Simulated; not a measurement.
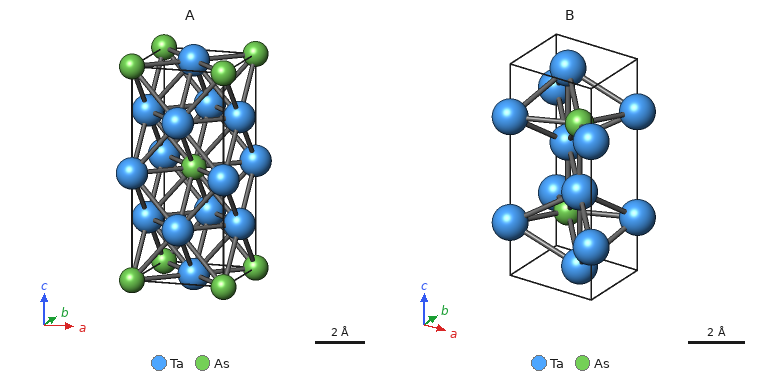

Two structures of Ta3As, each relaxed to rest (conventional cells in solid outline, small ones repeated, not to one scale). Method: DFT PBE, scalar-relativistic, plane waves, PAW, without spin polarisation.

### What are A and B?

A: 8 atoms a cell on a body-centred tetragonal lattice, I4/mmm. B: 8 atoms a cell on a primitive hexagonal lattice, P6_3/mmc.

### Which has the lower energy, and by how much?

A is lower, by 115 meV/atom at this level of theory (energies at zero smearing). Volumes: A 17.5, B 18.1 Å³/atom.

One or both may be structure types tried for this composition rather than known phases.

Cost: of two timed runs behind this (PBE cell relaxation), the shorter took 5.8 min of wall time and the longer 6 min, on one thread of Intel Xeon Platinum 8259CL (Skylake/Cascade Lake). Shared hosts; development build.
